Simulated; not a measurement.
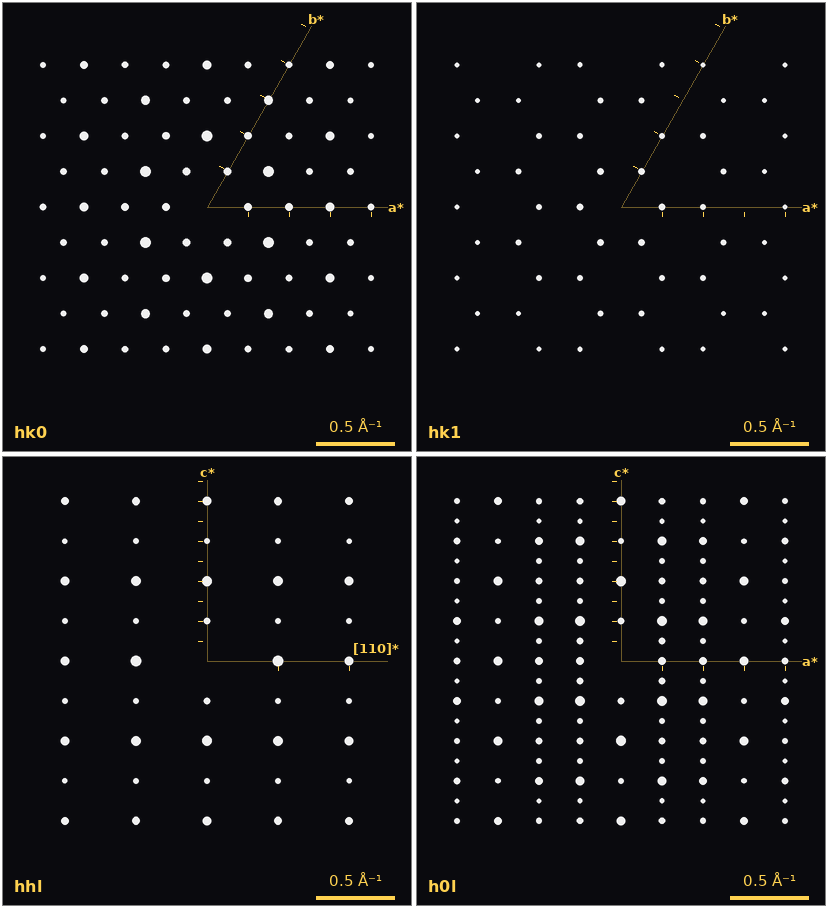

Simulated precession-type sections (X-rays; kinematic intensities, B = 0.5 Å²). The ticks mark integer indices of the conventional cell.

The compound is ThSb. Structure: coordinates from a relaxation at fixed volume with DFT PBEsol, scalar-relativistic, plane waves, PAW; the starting structure was generated, so it need not be a known form of this composition.

**What cell do the layers give?**

a* = 0.264, b* = 0.264, c* = 0.129 Å⁻¹, γ* = 60°; the cell is hexagonal with a = 4.37 Å, c = 7.76 Å (hexagonal axes).

**Which reflection conditions do the layers show?**

Reflections are present only under these conditions. hkl: no condition; hk0: no condition; h0l: no condition; hhl: l = 2n; 00l: l = 2n. The lattice is primitive (P). Further gaps, such as 0 3 1, 3 0 1, 3 0 3, come from atoms on special positions, not from the group's general conditions.

**Which space groups fit?**

The intensities have Laue symmetry 6/mmm (the hk0 layer shows 6mm, hk1 shows 6mm). With these conditions the candidates are P6_3mc (No. 186), P-62c (No. 190), P6_3/mmc (No. 194). Diffraction geometry alone does not choose among them; the structure has P6_3/mmc.

Run time: a run of the PBEsol fixed-volume relaxation behind this (4 atoms in its input) took 8.7 s on 4 threads of Arm Neoverse N1, with a peak memory of 0.53 GiB. The command was `dft run input.yaml --threads 4 --pin off --max-ram 4096MiB --backend cpu --events-out ev --progress --plain --runs-dir out`. The host was shared, and the program was a development build.
